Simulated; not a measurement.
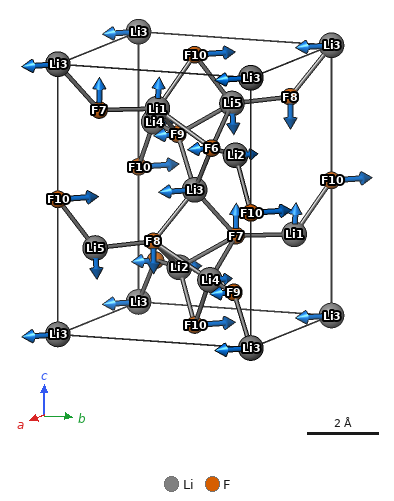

The lowest optical mode of solid LiF (a generated structure), space group I-42m (No. 121), at the zone centre. The blue arrows are the displacements of the atoms (eigenvector over the root of the mass), of arbitrary overall length and sign. The picture is a ball-and-stick view of the conventional cell (2 times the calculation's cell), seen slightly off an axis. Lengths and directions refer to the drawn axes.

These are results of DFT PBE, scalar-relativistic, plane waves, PAW, not measurements. Set-up: plane-wave cutoff 420 eV; k-point mesh 6 × 6 × 6; occupations fixed; no spin polarisation.

Frequencies are those without the non-analytic (LO–TO) term.

**Is this crystal at a minimum with respect to the drawn distortion?**

Yes: this softest mode has a real frequency, and so have all others here. That speaks for this wave vector alone: the rest of the zone isn't judged here. This is the E mode (doubly degenerate; one member of the set is drawn) at 10.7 meV, the lowest optical level, infrared- and Raman-active by symmetry. It mainly bends the F–Li bonds; the kinetic energy is shared as F 81 %, Li 19 %.

The PBE phonon run behind this took 13 min (wall time) on 4 threads of Intel Xeon Platinum 8259CL (Skylake/Cascade Lake), with a peak memory of 2.2 GiB. The command was `dft run input.yaml --threads 4 --pin off --max-ram 8192MiB --backend cpu --events-out ev --progress --plain --runs-dir out`. The host was shared with other jobs. The program was a development build.
